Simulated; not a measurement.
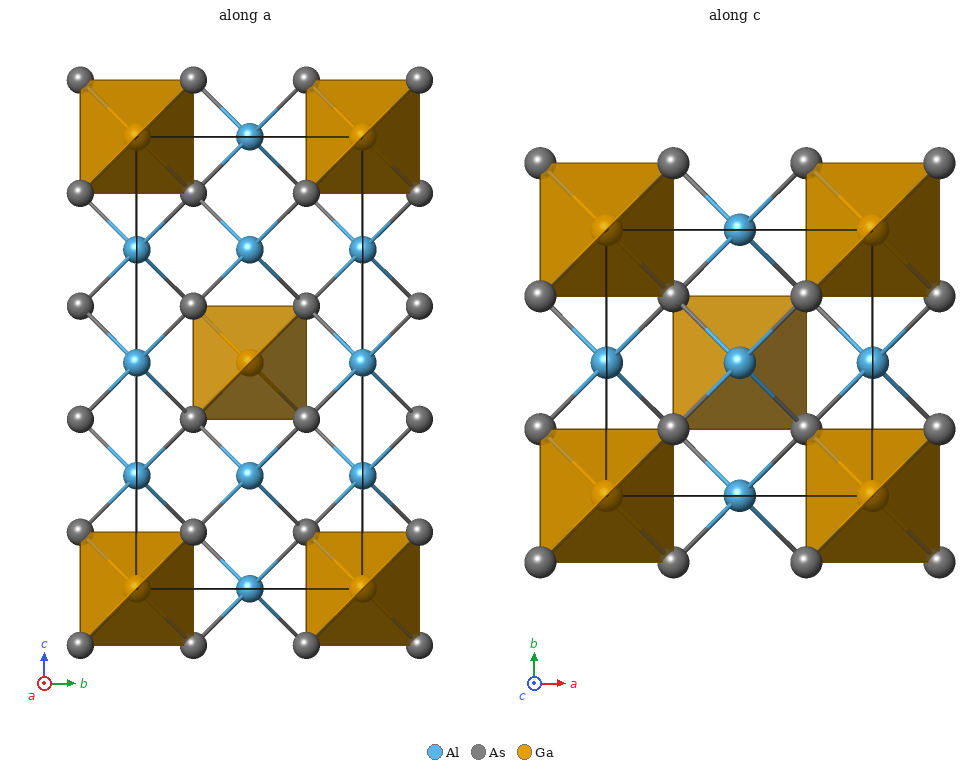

An orthographic polyhedral view of the structure, along the a axis and along the c axis. The wireframe shows the conventional unit cell. A few atoms beyond the faces are included.

Al3GaAs4, space group I-42m (No. 121), a = 5.68 Å, b = 5.68 Å, c = 11.35 Å, α = 90.00°, β = 90.00°, γ = 90.00°.

Level of theory and settings: difference of finished runs, DFT, PBE0, plane waves, PAW, a 420 eV plane-wave basis.

> Classify it as metallic or gapped, with the value.

A semiconductor at this level, with a gap of 2.74 eV.

The model was built from a structure type filled with these elements by a generator (whether the compound takes this form wasn't checked). Earlier steps of the study, as a rule a relaxation of our own, may have changed the cell and positions, so they can lie some per cent off the listed ones. It was run through an electronic-structure code as a DFT input.
